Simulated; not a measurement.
System: ZrTiO₄, space group I-4m2 (No. 119) (cell built by us, not taken from a database).

The given structure:
```cif
data_structure
_symmetry_space_group_name_H-M 'P 1'
_symmetry_Int_Tables_number 1
_cell_length_a 5.8265
_cell_length_b 5.8265
_cell_length_c 5.8265
_cell_angle_alpha 140.721
_cell_angle_beta 140.721
_cell_angle_gamma 56.760
_cell_volume 78.64
loop_
_atom_site_label
_atom_site_type_symbol
_atom_site_fract_x
_atom_site_fract_y
_atom_site_fract_z
_atom_site_occupancy
Zr1 Zr 0.75000 0.25000 0.50000 1
Ti1 Ti 0.00000 0.00000 0.00000 1
O1 O 0.19354 0.19354 0.00000 1
O2 O 0.96329 0.46329 0.50000 1
O3 O 0.53671 0.03671 0.50000 1
O4 O 0.80646 0.80646 0.00000 1
```

How it was computed, with an electronic-structure code: infrared-active and silent optical phonons at the zone centre of an insulator with atoms at rest in the given cell, intensity summed over the level, zero macroscopic field, imaginary frequencies are negative; PAW. Level: PBE, no spin polarisation.

```tsv
setting	value
wave cutoff	420 eV
k mesh	10×10×10
occupations	fixed
pressure	0 GPa
```

Predict the infrared spectrum of the zone-centre phonons.

Two modes are imaginary, the softest at 179.0i cm⁻¹, so the structure is dynamically unstable. The strongest infrared line is at 232.4 cm⁻¹, followed by 386.9 (95 % of it), 375.0 (83 % of it) and 296.3 (47 % of it).

```csv
frequency (cm⁻¹),degeneracy,infrared ((D/Å)²/amu)
-179.0,2,104
146.3,2,0.034
232.4,2,47.5
296.3,1,22.5
375.0,1,39.3
386.9,2,45
459.7,1,0
481.4,1,2.05
558.9,1,0
632.0,2,18.7
```

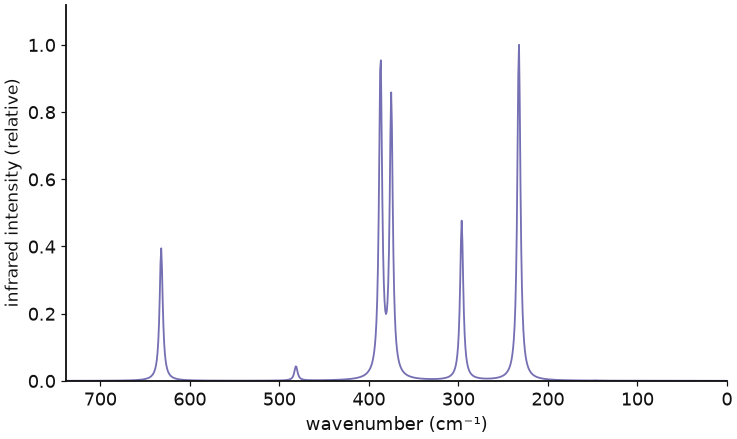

Lines are broadened by Lorentzians of 4.2 cm⁻¹ full width; the spectrum is scaled to its strongest line. These are zero-field (TO) frequencies; inactive modes don't show. Modes with imaginary frequency are left out of the spectrum.

The PBE phonon run behind this took 9.5 min on 4 threads of Arm Neoverse V2, with a peak memory of 4.9 GiB. The command was `dft run input.yaml --threads 4 --pin off --max-ram 8192MiB --backend cpu --events-out ev --progress --plain --runs-dir out`. The host was shared with other jobs. The program was a development build.
